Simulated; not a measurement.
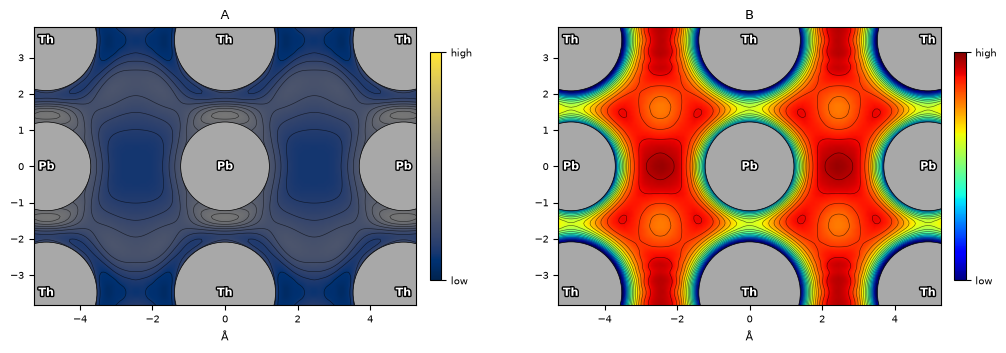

ThPb3: 2 fields on the (110) plane of the conventional cell, with unlabelled colour scales. Grey discs cover the atomic cores.

Space group Pm-3m; built by placing these elements on a known structure type.

These are results of an electronic-structure code, DFT, PAW plane waves, HSE06, not measurements.

```
CELL_PARAMETERS angstrom
4.92551 0.00000 0.00000
0.00000 4.92551 0.00000
0.00000 0.00000 4.92551
ATOMIC_POSITIONS crystal
Th 0.00000 0.00000 0.00000
Pb 0.00000 0.50000 0.50000
Pb 0.50000 0.00000 0.50000
Pb 0.50000 0.50000 0.00000
```

Match the panels to the quantities (electron localisation function and electrostatic potential energy of an electron).

Panel A: electron localisation function. Panel B: electrostatic potential energy of an electron (low next to the atoms, rising into the space between them). From the grid: Th–Pb (3.48 Å): the ELF is about 0.30 at the midpoint (no localised pair shows between them).

Run time: the run behind this (4 atoms in its input) took 14 s on 2 threads (processor not recorded). The program was a development build.
